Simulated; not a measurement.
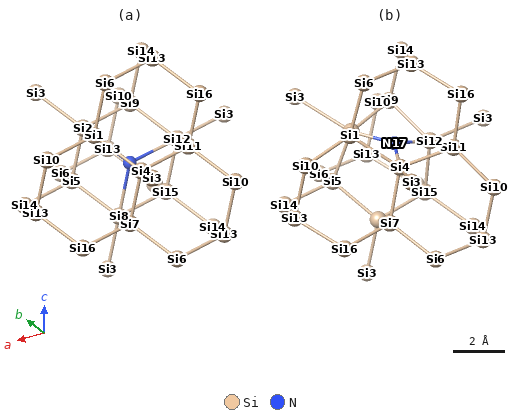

The structure of a defect cell of composition Si₁₆N before (left) and after (right) a relaxation, at one scale.

The picture is a ball-and-stick view of the atoms within 5.8 Å of the atom that moves most (axes of the conventional cell (4 times the calculation's cell) (origin shifted)), seen from a free direction. Lengths and directions refer to the drawn axes.

It is an interstitial N in diamond Si. The run prepares the start of a later molecular dynamics calculation, from a guessed geometry.

The calculation used DFT PBE-D3(BJ), scalar-relativistic, plane waves, PAW. (plane-wave cutoff 420 eV; k-point mesh 2 × 2 × 2; occupations fermi dirac; smearing width 0.05 eV; collinear spin; atoms relaxed in a fixed cell; force threshold 0.08 eV/Å; at most 25 steps)

Summarise the run.

Answer. Over 9 geometry steps the energy falls by 1.613 eV per cell of the calculation. Largest force component: 0.5 eV/Å at the start, 0.061 eV/Å at the end. The atom that moves furthest is N17 (0.88 Å along [−1 1 1]). By element the largest moves are N 0.88 Å, Si 0.37 Å. The cell doesn't change. Among the contacts that change: Si8–N17 2.375 → 3.411 Å, Si4–N17 2.363 → 1.861 Å, Si12–N17 2.345 → 1.860 Å, Si2–N17 2.323 → 1.862 Å. Bond angles that change, for instance: Si4–Si11–Si12 109.5° → 85.8°, Si1–Si4–Si11 109.5° → 127.3°, Si3–Si4–Si7 109.5° → 96.1°. The program noted that the starting moments weren't kept. The run may lie on a higher electronic state than the lowest, so the end point isn't shown to be the ground-state structure. Cost: 4.1 min on 1 thread of Arm Neoverse V1, on a shared host, peak memory 0.7 GiB.

Limits of the set-up: the k-point mesh may be coarse for a cell with partly filled bands; the program's low-accuracy preset was used; the periodic images lie only 7.7 Å apart, so the values are limited by the cell's size.
